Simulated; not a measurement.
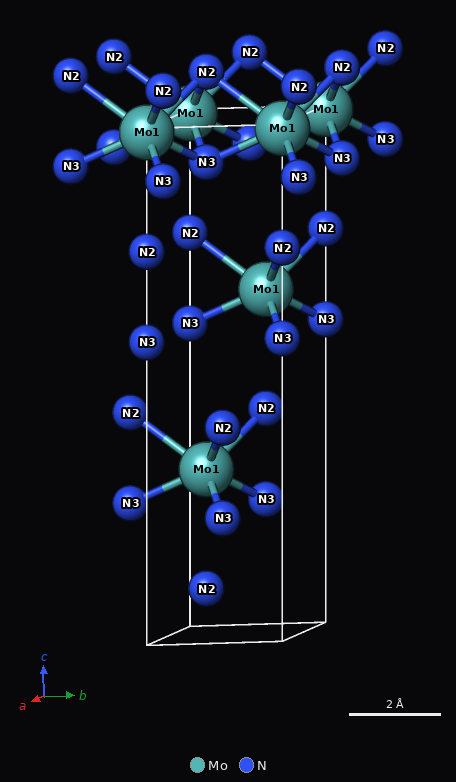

Fig. 1: The structure as given in the input (ball-and-stick view of the cell 3 times as large as that of the calculation, set on its symmetry axes, seen slightly off an axis; bonded neighbours outside the cell are drawn too; atoms are numbered from 1 in the order of the input).

Geometry relaxation of MoN₂

The run: geometry relaxation of MoN₂ (R3m, 3 atoms in the cell). Method and program: DFT r2SCAN+D3(BJ), scalar-relativistic, plane waves, PAW, no spin polarisation.

Figures and captions count atoms from 1; the log counts them from 0 in places.

**What the program printed**
```
Warning: the engine holds no damping parameters fitted to this dispersion correction and functional, so the run takes those fitted to r2scan beside the three-body term, which d3bj leaves out (hamiltonian.dispersion, under Limitations)
Engine: dft, x86_64-unknown-linux-gnu
Pseudopotentials: kind: paw
Pseudopotential: Mo, paw, valence charge 14, recommended cutoff 500 eV (meta_gga), Mo.paw
Pseudopotential: N, paw, valence charge 5, recommended cutoff 500 eV (meta_gga), N.paw
Functional definition: r2SCAN
  parameter k0 = 0.174
  parameter k1 = 0.065
  parameter a1 = 4.9479
  exchange = r2scan_x(k0 = k0, k1 = k1, a1 = a1)
  correlation = r2scan_c
Crystal: 3 atoms, lattice volume = 31.632 Å³
Basis set: ecut = 500 eV, 819 PW (Γ), exchange–correlation on 128×128×128 points (64 copies of the dense FFT grid, shifted against one another)
Bands: 16, of which v1, the nominal top of the filled ones, is band 12 counted from 1 (11 counted from 0)
Symmetry: 6 space group operations
Space group: R3m (ITA 160), of the structure as read, at distance tolerance 3.2e-5 Å
k-points: 580 of 5832 (time reversal used)
Non-local potential: Mo, projectors of the file, l = 0: 3, l = 1: 2, l = 2: 2, l = 3: 1
Non-local potential: N, projectors of the file, l = 0: 2, l = 1: 2, l = 2: 1
PAW form: soft (Blöchl's): semilocal exchange-correlation on the pseudo side does not see the compensation charge
PAW frozen core: Mo, regenerated for the run's functional (the file was generated under x = pbe(κ = 0.804, μ = 0.2195149727645171), c = pbe(β = 0.06672455060314922))
PAW frozen core: N, regenerated for the run's functional (the file was generated under x = pbe(κ = 0.804, μ = 0.2195149727645171), c = pbe(β = 0.06672455060314922))
PAW one-centre angular grid: Mo, 590 points (default); XC on 160 Gauss nodes
PAW one-centre angular grid: N, 302 points (default); XC on 160 Gauss nodes
Initial density: superposition of atomic densities (neutral atoms: chi_scale 0, normalization atom), corrected by the library's trained network
Initial wavefunctions: pseudopotential atomic-orbital guess
Functional: x = r2scan, c = r2scan; τ floored in thin density (d = 2e-4 eV/Å³)
SCF iter   1: F=—  HF=-5736.361695 eV  |F-HF|=—  |Δ(HF+E_count)|=         —  Δρ=1.60e-2  dr2=3.49e-2  dr2_τ=1.51e-1  ethr=1.77e-3  ⟨swp⟩=5.3  Hψ=47808  notcnv=0
preconditioner: auto → Kerker (q_TF=auto, 2.606 Å⁻¹)  [metal: Δε(μ)=0.002 eV  Ē_g=9.947 eV  σ=0.100 eV  W_gap=0.01  n_scr=14 (ndim 8)  ℏωp=26.4 eV  f_vac=0.001  D(μ)=1.09/eV (n_scr^D=8)]
SCF iter   2: F=—  HF=-5736.404527 eV  |F-HF|=—  |Δ(HF+E_count)|=   4.28e-2  Δρ=8.90e-3  dr2=8.62e-3  dr2_τ=1.02e-3  ethr=1.45e-4  ⟨swp⟩=2.0  Hψ=20805  notcnv=0  defer=61
SCF iter   3: F=—  HF=-5736.407115 eV  |F-HF|=—  |Δ(HF+E_count)|=   2.59e-3  Δρ=3.44e-3  dr2=3.99e-3  dr2_τ=7.08e-4  ethr=3.59e-5  ⟨swp⟩=2.9  Hψ=16194  notcnv=0  defer=61
SCF iter   4: F=—  HF=-5736.406930 eV  |F-HF|=—  |Δ(HF+E_count)|=   1.85e-4  Δρ=9.90e-4  dr2=2.70e-4  dr2_τ=6.79e-5  ethr=1.66e-5  ⟨swp⟩=2.2  Hψ=12011  notcnv=0  defer=61
SCF iter   5: F=—  HF=-5736.406982 eV  |F-HF|=—  |Δ(HF+E_count)|=   5.16e-5  Δρ=4.35e-4  dr2=6.84e-5  dr2_τ=7.75e-6  ethr=1.12e-6  ⟨swp⟩=2.2  Hψ=13793  notcnv=0  defer=61
SCF iter   6: F=—  HF=-5736.406995 eV  |F-HF|=—  |Δ(HF+E_count)|=   1.29e-5  Δρ=1.26e-4  dr2=7.66e-6  dr2_τ=4.43e-7  ethr=2.85e-7  ⟨swp⟩=2.4  Hψ=13573  notcnv=0  defer=61
SCF iter   7: F=—  HF=-5736.406996 eV  |F-HF|=—  |Δ(HF+E_count)|=   1.40e-6  Δρ=3.50e-5  dr2=5.34e-7  dr2_τ=3.84e-8  ethr=3.19e-8  ⟨swp⟩=2.0  Hψ=13083  notcnv=0  defer=61
SCF iter   8: F=-5736.406996 eV  HF=-5736.406996 eV  |F-HF|=3.22e-9  |Δ(HF+E_count)|=   6.83e-8  Δρ=8.28e-6  dr2=2.46e-8  dr2_τ=8.24e-10  ethr=4.17e-10  ⟨swp⟩=10.2  Hψ=68046  notcnv=0
SCF 1 converged in 8 iterations: F = -5736.406996 eV  dr2 = 2.46e-8
  greatest PAW one-centre occupation: 0.997 electrons in one spin orbital (limit 2), on the Mo atom at site 0 (counted from 0), in its partial waves of l = 0
relax step   1: F+E_penalty+E_count = -5736.40699609 eV  Δ(F+E_penalty+E_count) = +0.000e0 eV  max|allowed force component| = 2.933e-2 eV/Å  Δτ_max = 0.0000 Å  P = +0.096 GPa  Ω = 31.632 Å³  (8 SCF iters, dr2 threshold 1.00e-7 eV, accepted)
Crystal: 3 atoms, lattice volume = 31.651 Å³
Initial density: handed on by an earlier stage of this run
Initial wavefunctions: those handed on with the density
iter 1 solved again at ethr=5.95e-8 eV; its pass at ethr=3.10e-3 eV (dr2=1.43e-5 eV) is discarded
SCF iter   1: F=—  HF=-5736.406998 eV  |F-HF|=—  |Δ(HF+E_count)|=         —  Δρ=2.24e-4  dr2=1.39e-5  dr2_τ=7.51e-5  ethr=5.95e-8  ⟨swp⟩=2.0  Hψ=62483  notcnv=0
preconditioner: auto → Kerker (q_TF=auto, 2.605 Å⁻¹)  [metal: Δε(μ)=0.003 eV  Ē_g=9.912 eV  σ=0.100 eV  W_gap=0.02  n_scr=14 (ndim 8)  ℏωp=26.4 eV  f_vac=0.002  D(μ)=1.08/eV (n_scr^D=8)]
SCF iter   2: F=—  HF=-5736.407038 eV  |F-HF|=—  |Δ(HF+E_count)|=   3.94e-5  Δρ=9.54e-5  dr2=2.21e-6  dr2_τ=7.40e-7  ethr=5.81e-8  ⟨swp⟩=2.0  Hψ=16232  notcnv=0
SCF iter   3: F=—  HF=-5736.407038 eV  |F-HF|=—  |Δ(HF+E_count)|=   1.46e-7  Δρ=5.51e-5  dr2=7.46e-7  dr2_τ=4.97e-8  ethr=9.19e-9  ⟨swp⟩=1.0  Hψ=9280  notcnv=0
SCF iter   4: F=—  HF=-5736.407038 eV  |F-HF|=—  |Δ(HF+E_count)|=   1.19e-7  Δρ=1.88e-5  dr2=1.52e-7  dr2_τ=1.48e-8  ethr=3.11e-9  ⟨swp⟩=2.1  Hψ=13333  notcnv=0
SCF iter   5: F=-5736.407038 eV  HF=-5736.407038 eV  |F-HF|=4.05e-9  |Δ(HF+E_count)|=   1.19e-8  Δρ=7.77e-6  dr2=2.22e-8  dr2_τ=1.94e-9  ethr=3.34e-10  ⟨swp⟩=8.0  Hψ=53645  notcnv=0
SCF 2 converged in 5 iterations: F = -5736.407038 eV  dr2 = 2.22e-8
relax step   2: F+E_penalty+E_count = -5736.40703801 eV  Δ(F+E_penalty+E_count) = -4.193e-5 eV  max|allowed force component| = 1.843e-2 eV/Å  Δτ_max = 0.0007 Å  P = -0.049 GPa  Ω = 31.651 Å³  energy of the carried Pulay correction = -1.028e-5 eV  (5 SCF iters, dr2 threshold 8.02e-8 eV, accepted)
Crystal: 3 atoms, lattice volume = 31.636 Å³
iter 1 solved again at ethr=2.22e-7 eV; its pass at ethr=3.10e-3 eV (dr2=5.33e-5 eV) is discarded
SCF iter   1: F=—  HF=-5736.406968 eV  |F-HF|=—  |Δ(HF+E_count)|=         —  Δρ=3.73e-4  dr2=4.59e-5  dr2_τ=2.22e-4  ethr=2.22e-7  ⟨swp⟩=2.0  Hψ=62491  notcnv=0
preconditioner: auto → Kerker (q_TF=auto, 2.606 Å⁻¹)  [metal: Δε(μ)=0.002 eV  Ē_g=9.916 eV  σ=0.100 eV  W_gap=0.01  n_scr=14 (ndim 8)  ℏωp=26.4 eV  f_vac=0.002  D(μ)=1.08/eV (n_scr^D=8)]
SCF iter   2: F=—  HF=-5736.407085 eV  |F-HF|=—  |Δ(HF+E_count)|=   1.17e-4  Δρ=1.57e-4  dr2=6.81e-6  dr2_τ=1.53e-6  ethr=1.91e-7  ⟨swp⟩=2.0  Hψ=14665  notcnv=0
SCF iter   3: F=—  HF=-5736.407086 eV  |F-HF|=—  |Δ(HF+E_count)|=   5.17e-7  Δρ=8.16e-5  dr2=1.99e-6  dr2_τ=1.72e-7  ethr=2.84e-8  ⟨swp⟩=1.6  Hψ=11326  notcnv=0
SCF iter   4: F=—  HF=-5736.407086 eV  |F-HF|=—  |Δ(HF+E_count)|=   3.58e-7  Δρ=3.07e-5  dr2=4.47e-7  dr2_τ=5.46e-8  ethr=8.28e-9  ⟨swp⟩=2.4  Hψ=14291  notcnv=0
SCF iter   5: F=—  HF=-5736.407086 eV  |F-HF|=—  |Δ(HF+E_count)|=   1.02e-8  Δρ=1.83e-5  dr2=8.70e-8  dr2_τ=1.16e-8  ethr=1.86e-9  ⟨swp⟩=2.3  Hψ=12316  notcnv=0
SCF iter   6: F=-5736.407086 eV  HF=-5736.407086 eV  |F-HF|=2.78e-9  |Δ(HF+E_count)|=   9.70e-9  Δρ=5.00e-6  dr2=1.07e-8  dr2_τ=1.22e-9  ethr=2.15e-10  ⟨swp⟩=8.1  Hψ=53729  notcnv=0
SCF 3 converged in 6 iterations: F = -5736.407086 eV  dr2 = 1.07e-8
relax step   3: F+E_penalty+E_count = -5736.40708625 eV  Δ(F+E_penalty+E_count) = -4.824e-5 eV  max|allowed force component| = 2.317e-3 eV/Å  Δτ_max = 0.0013 Å  P = -0.032 GPa  Ω = 31.636 Å³  energy of the carried Pulay correction = -2.166e-6 eV  (6 SCF iters, dr2 threshold 5.16e-8 eV, accepted)
Initial wavefunctions: pseudopotential atomic-orbital guess (no wavefunctions were taken with the density)
iter 1 solved again at ethr=5.59e-8 eV; its pass at ethr=3.10e-3 eV (dr2=1.34e-5 eV) is discarded
SCF iter   1: F=—  HF=-5736.407082 eV  |F-HF|=—  |Δ(HF+E_count)|=         —  Δρ=4.40e-5  dr2=2.22e-8  dr2_τ=1.06e-8  ethr=5.59e-8  ⟨swp⟩=3.7  Hψ=76052  notcnv=0
preconditioner: auto → Kerker (q_TF=auto, 2.606 Å⁻¹)  [metal: Δε(μ)=0.002 eV  Ē_g=9.915 eV  σ=0.100 eV  W_gap=0.01  n_scr=14 (ndim 8)  ℏωp=26.4 eV  f_vac=0.002  D(μ)=1.08/eV (n_scr^D=8)]
SCF iter   2: F=—  HF=-5736.407084 eV  |F-HF|=—  |Δ(HF+E_count)|=   1.96e-6  Δρ=2.23e-5  dr2=6.39e-9  dr2_τ=6.33e-8  ethr=9.26e-11  ⟨swp⟩=2.1  Hψ=14977  notcnv=0
SCF iter   3: F=—  HF=-5736.407084 eV  |F-HF|=—  |Δ(HF+E_count)|=   6.84e-7  Δρ=3.41e-6  dr2=3.50e-9  dr2_τ=1.23e-9  ethr=2.66e-11  ⟨swp⟩=2.0  Hψ=13951  notcnv=0
SCF iter   4: F=—  HF=-5736.407084 eV  |F-HF|=—  |Δ(HF+E_count)|=   6.07e-9  Δρ=1.53e-6  dr2=4.27e-10  dr2_τ=2.22e-10  ethr=1.46e-11  ⟨swp⟩=2.2  Hψ=12727  notcnv=0
SCF iter   5: F=—  HF=-5736.407084 eV  |F-HF|=—  |Δ(HF+E_count)|=   1.55e-9  Δρ=8.13e-7  dr2=2.08e-10  dr2_τ=5.74e-11  ethr=1.78e-12  ⟨swp⟩=2.0  Hψ=13386  notcnv=0
SCF iter   6: F=-5736.407084 eV  HF=-5736.407084 eV  |F-HF|=3.64e-12  |Δ(HF+E_count)|=  3.28e-10  Δρ=1.30e-7  dr2=2.70e-12  dr2_τ=1.56e-12  ethr=1.00e-12  ⟨swp⟩=4.9  Hψ=46793  notcnv=0
SCF 4 converged in 6 iterations: F = -5736.407084 eV  dr2 = 2.70e-12
relax step   4: F+E_penalty+E_count = -5736.40708441 eV  Δ(F+E_penalty+E_count) = +1.842e-6 eV  max|allowed force component| = 2.255e-3 eV/Å  Δτ_max = 0.0000 Å  P = -0.031 GPa  Ω = 31.636 Å³  stress off target by 3.16e-2 GPa  SCF on the basis re-selected at this cell (its energy is not comparable with the rows above)  (6 SCF iters)
```

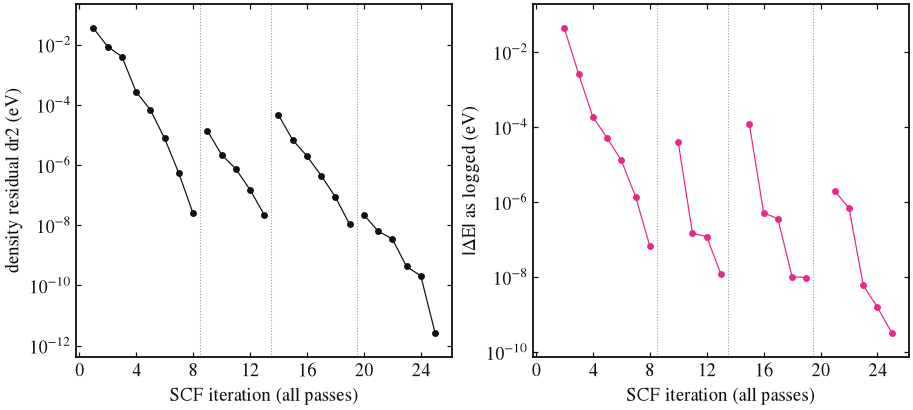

Fig. 2: Convergence of the self-consistent field: density residual dr2 and size of the energy change against the SCF iteration. The dotted lines part the SCF passes of the relaxation: geometry steps, rejected trials and re-solves on a re-selected basis. The passes take 8, 5, 6 and 6 iterations.

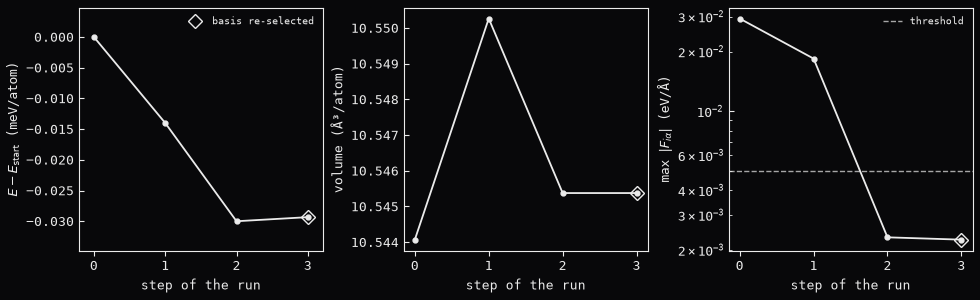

Fig. 3: Progress of the relaxation, step by step (the first geometry is step 0 here and step 1 in the log). The atoms keep their places relative to the cell (all moves are under 0.005 Å). The space group stays R3m (No. 160). Over 2 geometry steps the energy falls by next to nothing (0.0 meV per atom). Largest force component: 0.029 eV/Å at the start, 0.0023 eV/Å at the end. The pressure goes from 0.10 to −0.03 GPa. A last SCF at the same geometry on a re-selected plane-wave basis shifts the energy by +0.0 meV per atom. (Atoms are counted from 1 in the order of the input.)

```
basis re-selected at this cell: Δ(F+E_penalty+E_count) = +1.842e-6 eV, ΔP = +0.000 GPa vs the last step (what re-selecting the basis moved, of the pressure what is left beyond the Pulay correction that the steps carried, after the strain that the cell walked since its last selection, with what the two solves' SCF thresholds leave and, on support functions, any second-order correction that the steps lacked; it is no measure of the basis error at this ecutwfc). This SCF's stress stands 3.16e-2 GPa from its target on what of the cell is left free (relax.cell.stress_tol is 5.00e-2 GPa) and its largest allowed force component is 2.25e-3 eV/Å (relax.f_tol is 5.00e-3 eV/Å): within both
SCF converged after 6 iterations
Free energy (F): -5736.407084 eV
Harris-Foulkes:  -5736.407084 eV  (|F-HF|=3.64e-12)
Internal energy: -5736.401690 eV  (E = F + TS)
E sigma→0 (E₀):  -5736.404387 eV
Entropy (-TS):   -0.005394 eV (-1.798 meV/atom)
Fermi energy:    14.398635 eV
--- Per-component energies (eV) ---
  E_band       = -125.881605
  E_kinetic    = 696.422804
  E_local      = -1414.464214  (includes V_loc(G=0)·N_el)
  E_nonlocal   = 232.845941
  E_hartree    = 468.326762
  E_xc         = -296.154763
  E_vxc        = -423.041014  (∫ρ·V_xc dr)
  E_paw        = -3472.827116  (= ΣΔE_a)
  E_vpaw       = -180.888772  (= ΣTr[D̂ρ^β])
  E_aug_tail   = 0.000018  (compensation charges beyond the density's cutoff)
  E_vtau       = 26.590148  (kinetic-family band-sum trace: ∫τ·v_τ [+ j·A + Jᵃ·Aᵃ] dr)
  E_ewald      = -1949.839976
  E_disp       = -0.430814  (pairwise vdW)
  E_core_change = -0.280333  (= ΣΔE_core)
  E_smearing   = -0.005394  (= −TS)
  E_closure    = -0.000000  (closes the sum)
  Σ components = -5736.407084   (vs F -5736.407084, Δ=0.00e0)
--- Forces (eV/Å), atoms counted from 1 ---
  atom   1  Mo    -0.00000000    -0.00000000     0.00223223
  atom   2  N     -0.00000000     0.00000000    -0.00225300
  atom   3  N     -0.00000000    -0.00000000     0.00002618
  max |Σ_I F_I| component: 5.41e-6 eV/Å
--- Stress (GPa, compression-positive) ---
       -0.031552       0.000000       0.000000
        0.000000      -0.031552      -0.000000
        0.000000      -0.000000      -0.031330
  P = ⅓ Tr σ = -0.0315 GPa (-0.315 kbar)
--- Band table (eV; the first three rows and the last of 580) ---
  k-point 0: bands = ["-49.8346", "-23.1036", "-23.0135", "-23.0135", "-4.2460", "1.1472", "6.0930", "7.7619", "7.7619", "10.6599", "10.6599", "16.2914", "16.8575", "17.1358", "17.1358", "19.4043"]
  k-point 1: bands = ["-49.8325", "-23.1010", "-23.0346", "-23.0179", "-4.1961", "1.1052", "6.1242", "7.7429", "7.8213", "10.6032", "10.6835", "16.1643", "16.7183", "17.2163", "17.3046", "19.3176"]
  k-point 2: bands = ["-49.8262", "-23.1077", "-23.0807", "-23.0307", "-4.0529", "0.9860", "6.2049", "7.7152", "7.9920", "10.4548", "10.7407", "15.8268", "16.5283", "17.4280", "17.4833", "19.2516"]
  k-point 579: bands = ["-49.8337", "-23.1351", "-23.0145", "-23.0145", "-3.3362", "-0.8666", "7.5517", "7.5517", "9.9364", "11.2937", "11.2937", "12.7702", "16.4453", "16.6142", "16.6142", "19.3788"]
--- Relaxed structure (3 steps of the walk, 3 accepted, 1 SCFs on fresh bases) ---
  F+E_penalty+E_count = -5736.40708441 eV   max|allowed force component| = 2.255e-3 eV/Å   (the final SCF, on the basis selected at the relaxed cell)
  cell:  # Å, volume = 31.6361 Å³
    - [1.5386133942381597, 0.8883188561802506, 3.85774662747967]
    - [-1.5386133942381597, 0.8883188561802506, 3.85774662747967]
    - [6.620857277807948e-34, -1.7766377158462452, 3.8577466266770117]
  atoms:
    - { symbol: Mo, position: [1.0079184822979985, 0.007918482297998353, 0.007918482297998408] }
    - { symbol: N, position: [0.23826636132407494, 0.23826636132407494, 0.23826636132407492] }
    - { symbol: N, position: [0.4138151563779266, 0.4138151563779266, 0.4138151563779266] }
```

**Trajectory as extended XYZ (Å, eV, eV/Å), 4 frames, from step=1 to step=4**
```
3
Lattice="1.5372 0.8875 3.8642 -1.5372 0.8875 3.8642 0.0000 -1.7751 3.8642" Properties=species:S:1:pos:R:3:forces:R:3 step=1 energy=-5736.40700 pressure_GPa=0.10
Mo    1.5372    0.8875    3.9540    0.0000   0.0000   0.0293
N     0.0000    0.0000    2.7631    0.0000   0.0000  -0.0080
N     0.0000    0.0000    4.7982    0.0000   0.0000  -0.0213
3
Lattice="1.5379 0.8879 3.8630 -1.5379 0.8879 3.8630 0.0000 -1.7758 3.8630" Properties=species:S:1:pos:R:3:forces:R:3 step=2 energy=-5736.40704 pressure_GPa=-0.05
Mo    1.5379    0.8879    3.9535    0.0000   0.0000   0.0184
N     0.0000    0.0000    2.7622    0.0000   0.0000  -0.0034
N     0.0000    0.0000    4.7960    0.0000   0.0000  -0.0150
3
Lattice="1.5386 0.8883 3.8577 -1.5386 0.8883 3.8577 0.0000 -1.7766 3.8577" Properties=species:S:1:pos:R:3:forces:R:3 step=3 energy=-5736.40709 pressure_GPa=-0.03
Mo    1.5386    0.8883    3.9494    0.0000   0.0000   0.0023
N     0.0000    0.0000    2.7575    0.0000   0.0000  -0.0023
N     0.0000    0.0000    4.7892    0.0000   0.0000   0.0001
3
Lattice="1.5386 0.8883 3.8577 -1.5386 0.8883 3.8577 0.0000 -1.7766 3.8577" Properties=species:S:1:pos:R:3:forces:R:3 step=4 energy=-5736.40708 pressure_GPa=-0.03
Mo    1.5386    0.8883    3.9494    0.0000   0.0000   0.0022
N     0.0000    0.0000    2.7575    0.0000   0.0000  -0.0023
N     0.0000    0.0000    4.7892    0.0000   0.0000   0.0000
```

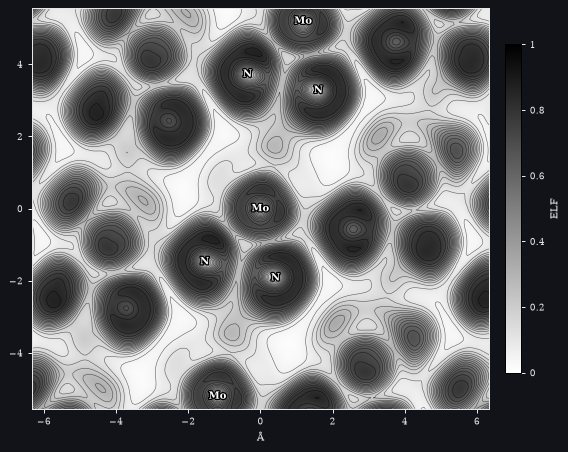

Fig. 4: Electron localisation function on the (111) plane of the conventional cell. The section cuts through Mo and N sites. Mo–N (1.97 Å): the ELF peaks at about 0.80 in the valence shell of N, 0.6 Å from its nucleus, and drops to about 0.35 between the two atoms. Mo–N (2.14 Å): the ELF is about 0.30 at the midpoint (no shared pair; the contact is polar). The strong features right at Mo lie inside the PAW spheres (semicore, d or f shells) and say nothing about bonding. The plotted fields are those of the smooth pseudo-waves, so they aren't physical inside the PAW spheres.

This output came from the following input.

**Input**
```yaml
crystal:
  lattice:
    - [1.5372393256, 0.8875255373, 3.8641682378]
    - [-1.5372393256, 0.8875255373, 3.8641682378]
    - [0.0, -1.7750510781, 3.864168237]
  atoms:
    - { symbol: Mo, position: [1.0077478606, 0.0077478606, 0.0077478606] }
    - { symbol: "N", position: [0.2383501526, 0.2383501526, 0.2383501526] }
    - { symbol: "N", position: [0.4139019868, 0.4139019868, 0.4139019868] }
basis:
  ecutwfc: 500
kpoints:
  mp_grid: { grid: [18, 18, 18] }
hamiltonian:
  xc: r2scan
  dispersion: d3bj
scf:
  occupations: { method: gaussian, width: 0.1 }
output:
  forces: true
  stress: true
  eigenvalues: true
  write_density: true
  write_potential: true
  elf: true
  volumetric_format: npy
relax:
  adjacent_minimum: "off"
  f_tol: 0.005
  max_steps: 80
  cell: { stress_tol: 0.05 }
```

Launched with:
```bash
dft run input.yaml --threads 2 --pin off --max-ram 5120MiB --backend cpu --events-out ev --progress --plain --runs-dir out
```

**Key numbers**

```csv
quantity,value
outcome,converged
space group (tolerance 0.01 Å),R3m (160)
electrons treated,24
free energy,−5736.4071 eV
Fermi energy,14.399 eV
gap on the k-point mesh,none (metallic)
pressure,−0.03 GPa
final volume,31.64 Å³
largest force (length of the vector) at the end,0.002 eV/Å
final cell,"a = 4.247 Å, b = 4.247 Å, c = 4.247 Å, α = 42.48°, β = 42.48°, γ = 42.48°"
hardware,"2 threads of Intel Xeon (Granite Rapids), 128 GiB of memory available, shared host"
wall time,67 s (CPU time 2.2 min)
peak memory,0.88 GiB
```

Notes on the run: the dispersion correction has no parameters fitted for this combination and takes those fitted for r2SCAN with other terms.
